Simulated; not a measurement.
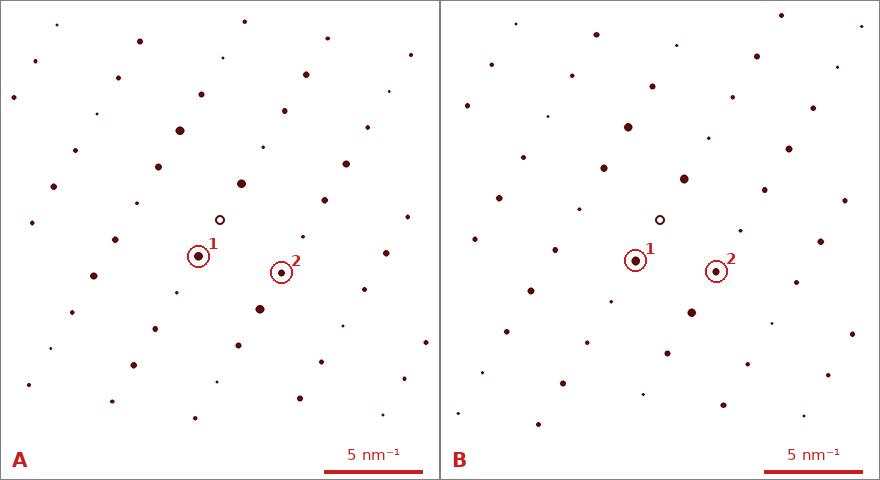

Kinematic electron diffraction patterns (120 kV, B = 0.5 Å², same scale) along [1-10] of the run's own cell, for the start and the end of one relaxation of NiF2 with DFT, PAW plane waves, lda, spin-orbit. k mesh 8×8×8. The start is a generated model structure, and the relaxation ends in the nearest stationary point of its symmetry, not necessarily the ground state. Spot 1 is 0 0 -1 and spot 2 is 1 1 0 in both.

Start structure:

```yaml
crystal:
  lattice:
    - [1.40604, 2.43532, 0.00000]
    - [-1.40604, 2.43532, 0.00000]
    - [-1.40604, 0.81177, 4.61009]
  atoms:
    - { symbol: Ni, position: [0.00000, 0.00000, 0.00000] }
    - { symbol: F, position: [0.25000, 0.50000, 0.75000] }
    - { symbol: F, position: [0.75000, 0.50000, 0.25000] }
```

Which pattern belongs to the start structure, and which to the relaxed one?

A is the start: its cell gives d(1) = 4.610 Å, d(2) = 2.398 Å and an angle of 80.0°. B is the relaxed structure, with d(1) = 4.092 Å (-11.2 %), d(2) = 2.551 Å (+6.4 %) and 78.0°.

Name reflections whose intensity changes strongly on relaxation.

0 0 3 goes from 18 to 6.5 % of the strongest spot.

What did the relaxation do to the structure and the energy?

The volume changed by +1.8 % to 10.71 Å³ an atom; with the mean shift removed, the atoms moved by up to 0.08 Å relative to the cell; the space group stayed R-3m (No. 166); the free energy fell by 83 meV an atom. Relaxed cell: a = 3.011 Å, b = 3.011 Å, c = 4.446 Å, α = 70.20°, β = 90.00°, γ = 60.00°.

Cost: the run behind this (3 atoms in its input) took 16 min of wall time on 2 threads of Arm Neoverse V1. Launch command: `dft run input.yaml --threads 2 --pin off --max-ram 3584MiB --backend cpu --events-out ev --progress --plain --runs-dir out`. The host was shared, and the program was a development build.
